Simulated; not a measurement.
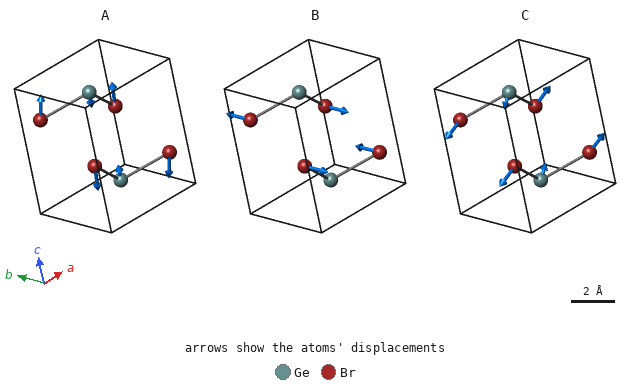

Modes of crystalline GeBr2 (a generated structure), space group P2₁/m (No. 11), at the zone centre. The blue arrows give the relative displacements of the atoms. The picture is a ball-and-stick view of the cell of the calculation, seen from a free direction.

The calculation used an electronic-structure code, DFT PBE, scalar-relativistic, plane waves, PAW.

Frequencies are those without the non-analytic (LO–TO) term.

Q: Give the symmetry species and the selection rules of each.

A: A is A_g, Raman-active by symmetry (132 cm⁻¹). B is A_u, infrared-active by symmetry (92 cm⁻¹). C is A_g, Raman-active by symmetry (49 cm⁻¹). The crystal has a centre of inversion, so no mode is both.

Limits of the set-up: without a dispersion correction the spacing of layers or molecules that only dispersion holds together is unreliable.

A run of the PBE phonon calculation behind this took 5.8 min of wall time on 4 threads of Arm Neoverse V2, with a peak memory of 2.4 GiB. The host was shared with other jobs. The program was a development build.
